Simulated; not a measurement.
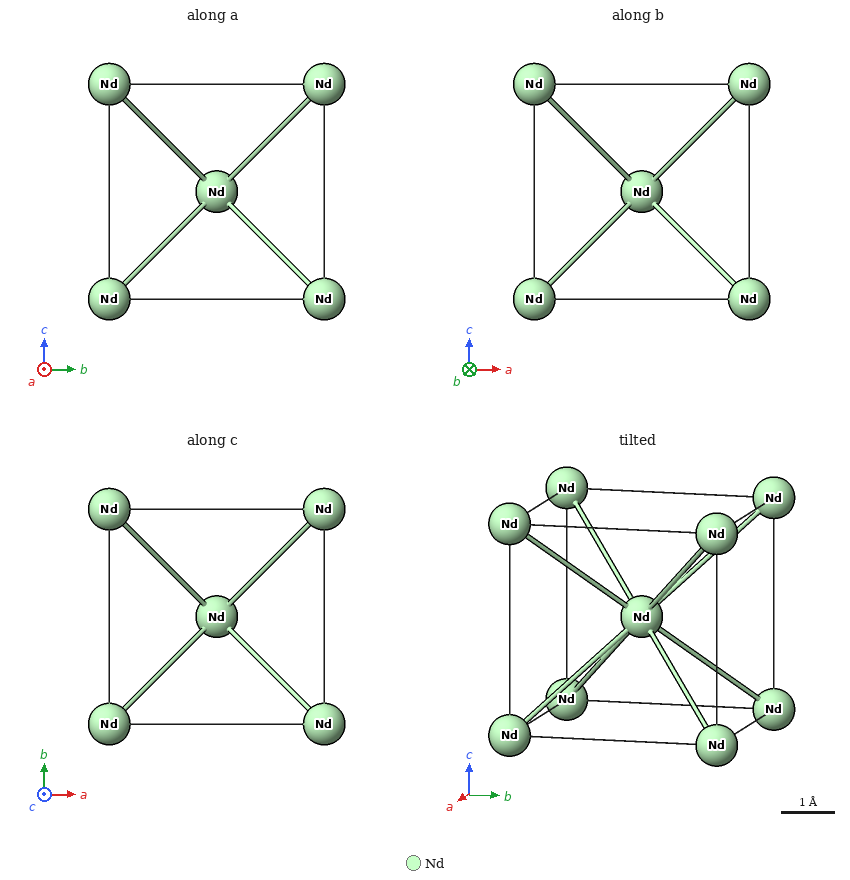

Shown here is a ball-and-stick view of the crystal, taken along the a axis, along the b axis, along the c axis and slightly off an axis. The parallelepiped is the conventional unit cell.

Lattice parameters: a = 4.0952 Å, b = 4.0952 Å, c = 4.0952 Å, α = 90.000°, β = 90.000°, γ = 90.000°.

Q: Transcribe the picture into a CIF in P1 with every atom of the cell.

A:
```cif
data_structure
_symmetry_space_group_name_H-M 'P 1'
_symmetry_Int_Tables_number 1
_cell_length_a 4.0952
_cell_length_b 4.0952
_cell_length_c 4.0952
_cell_angle_alpha 90.000
_cell_angle_beta 90.000
_cell_angle_gamma 90.000
_cell_volume 68.68
loop_
_atom_site_label
_atom_site_type_symbol
_atom_site_fract_x
_atom_site_fract_y
_atom_site_fract_z
_atom_site_occupancy
Nd1 Nd 0.0000 0.0000 0.0000 1
Nd2 Nd 0.5000 0.5000 0.5000 1
```

Starting structure: a structure type filled with this element by a generator (whether the element takes this form wasn't checked). Earlier steps of the study may have refined or changed the cell and positions. A calculation with the program used it as input.

The r2SCAN single point behind this took 8.2 min of wall time on 2 threads (processor not recorded). The program was a development build.
